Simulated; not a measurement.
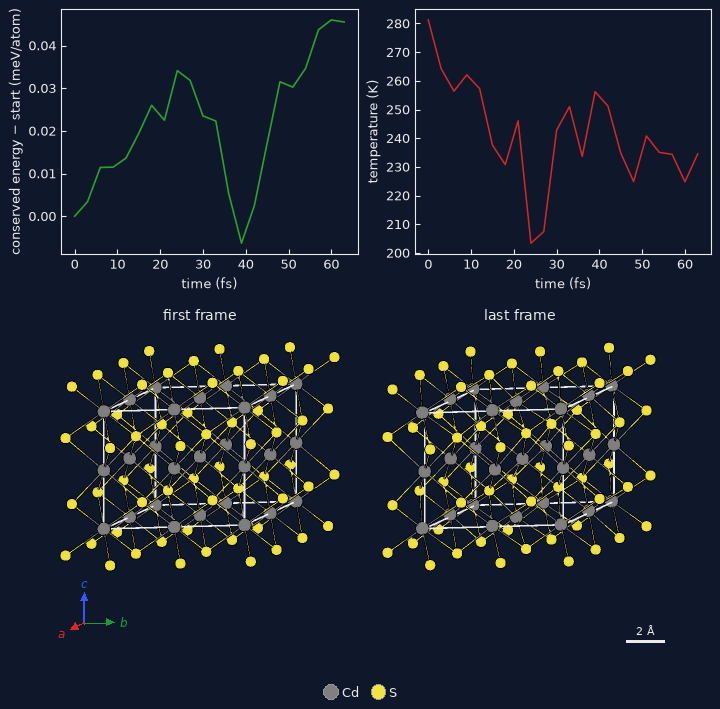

A Born-Oppenheimer molecular dynamics run of a 16-atom cell of CdS (built on the NiAs type), of which 63 fs are on record. A ball-and-stick model of the simulation cell, seen slightly off an axis. Bonds to atoms that aren't drawn are left out.

The calculation used DFT, PBEsol, plane waves, PAW. Run with plane-wave cutoff 420 eV; k-point mesh 3 × 3 × 3; Fermi-Dirac smearing 0.026 eV; Langevin thermostat and barostat (NPT); set temperature 300 K; time step 3 fs.

### How well is the energy conserved, and can the run be trusted?

The conserved quantity stays between −0.0063 and 0.046 meV per atom of its start. A straight-line fit has a slope that amounts to +0.03 meV per atom over 63 fs (under 0.1 % of the mean kinetic energy), and the ripple about it is 0.5 % of the kinetic energy's fluctuation. With a drift under 2 % and a ripple under 7 %, the integration is accurate. The run was cut off by its time limit after 21 steps. The mean temperature in the second half is 238 K (standard deviation 10 K). The potential energy still changes at the end, so equilibrium isn't shown. The potential energy in the second half lies on average 14.9 meV per atom above the first frame. The mean pressure there is 1.4 GPa. The volume ends −4.4 % from the start.

Cost: the PBEsol dynamics run behind this (16 atoms in its input) was stopped at its time limit after 7.6 min of wall time on 4 threads of Arm Neoverse N1, with a peak memory of 1.6 GiB. Command: `dft run input.yaml --threads 4 --pin off --max-ram 3686MiB --backend cpu --events-out ev --progress --plain --runs-dir out`. The host was shared, so the time is rough. The program was a development build.
